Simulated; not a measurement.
System: LiGaO2, space group R-3m, 4 atoms in the primitive cell, relaxed with r2SCAN; a = 2.908 Å, c = 14.407 Å (hexagonal axes). Starting point: HSE06, built-in PAW set, no spin polarisation, no spin-orbit coupling, 6×6×6 k mesh, 420 eV cutoff, fixed occupations. Many-body step: G0W0 with empty bands 132, screening cutoff 140 eV and frequency treatment contour deformation.

In HSE06 the smallest gap over these k points is 5.93 eV, with direct gaps of 6.12 eV at Γ, 7.20 eV at Z and 8.20 eV at (0.33, −0.50, −0.50).

> What does G0W0 give?

Over the k points that were corrected, the smallest gap goes from 5.93 eV in HSE06 ((0.33, −0.50, −0.50) to Γ) to 7.01 eV in G0W0 ((0.33, −0.50, −0.50) to Γ), a change of +1.08 eV (+18 %). Counted from the valence top, the lowest empty level moves by +1.08 eV at Γ, +1.21 eV at Z and +1.32 eV at (0.33, −0.50, −0.50); over the 26 points that were corrected the shifts run from +0.90 to +1.40 eV: a spread of 0.50 eV on a mean of 1.25 eV, so one scissor shift doesn't describe this level. Only two empty levels a point were corrected, so a higher one could drop under them. At F two empty levels change order: the one that is lowest in HSE06 moves by +1.25 eV. The top filled level also moves against the valence top, by −0.11 eV at (0.17, −0.50, −0.17). The quasiparticle weight (renormalisation factor) lies between 0.81 and 0.86 for the top filled and first empty levels.

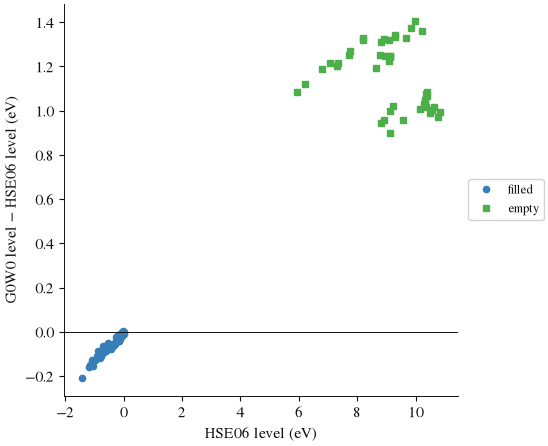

Change of each level from HSE06 to G0W0 against its HSE06 energy, both sets counted from their own valence top. Levels over 8 eV under the top or 5 eV above the conduction bottom aren't drawn.

```csv
k point,HSE06 direct gap (eV),G0W0 direct gap (eV)
Γ,6.12,7.24
Z,7.20,8.44
"(0.33, −0.50, −0.50)",8.20,9.52
```

The k mesh is coarse (spacing up to 0.42 Å⁻¹), so the values aren't converged, least of all with exact exchange. The filled d shell of Ga makes GW gaps converge slowly, so they lie under their value at the basis limit. The PAW data sets were made with another functional. The cell was built by a generator and needn't be a form met in nature. Bands, cutoffs and mesh are finite, so these values aren't at the basis limit.

Time and hardware: the run behind this (4 atoms in its input) took 8.1 min of wall time on 2 threads of Intel Xeon Platinum 8375C (Ice Lake), with a peak memory of 1.6 GiB. The command was `dft run input.yaml --threads 2 --pin off --max-ram 3686MiB --backend cpu --events-out ev --progress --plain --runs-dir out`. The host was shared, and the program was a development build.
